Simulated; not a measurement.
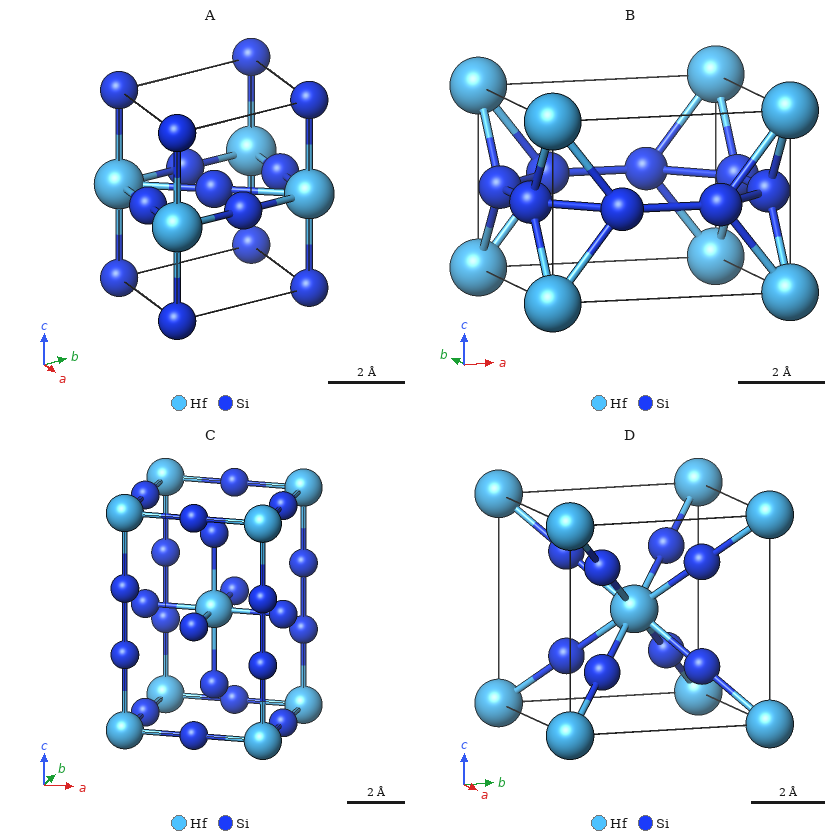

Four structures of HfSi₄, each relaxed to rest (conventional cells in solid outline, small ones repeated, each panel with its own scale). Method: DFT PBE, scalar-relativistic, plane waves, PAW, without spin polarisation.

Give the type and space group of each panel.

Answer. A: 5 atoms a cell on a primitive hexagonal lattice, P6/mmm; B: 5 atoms a cell on a primitive tetragonal lattice, P4/mmm; C: 10 atoms a cell on a body-centred tetragonal lattice, I4/mmm; D: 10 atoms a cell on a body-centred cubic lattice, Im-3m.

Which of these is lowest in energy, and how far above it do the others lie?

Answer. D, then B (+111 meV/atom), A (+175 meV/atom) and C (+331 meV/atom), energies at zero smearing.

Collect the results in a table.

Answer.
| panel | structure | E − E(lowest) (meV/atom) | volume (Å³/atom) | gap (eV) |
| --- | --- | --- | --- | --- |
| D | Im-3m | 0 | 20.4 | metal |
| B | P4/mmm | 111 | 29.0 | metal |
| A | P6/mmm | 175 | 23.9 | metal |
| C | I4/mmm | 331 | 20.5 | metal |

Some of these may be structure types tried for this composition rather than known phases, and the most stable form need not be among them. Gaps are taken on the k-mesh, the band path or extra points of each run.

Cost: 4 timed runs behind this (PBE cell relaxation; inputs of 5 atoms) took 73 s to 4.1 min of wall time each, on one thread of Intel Xeon at 2.5 GHz (Skylake/Cascade Lake). Launch command: `dft run input.yaml --threads 1 --pin off --max-ram 2560MiB --backend cpu --events-out ev --progress --plain --runs-dir out`. The hosts were shared, so the times are rough. The program was a development build.
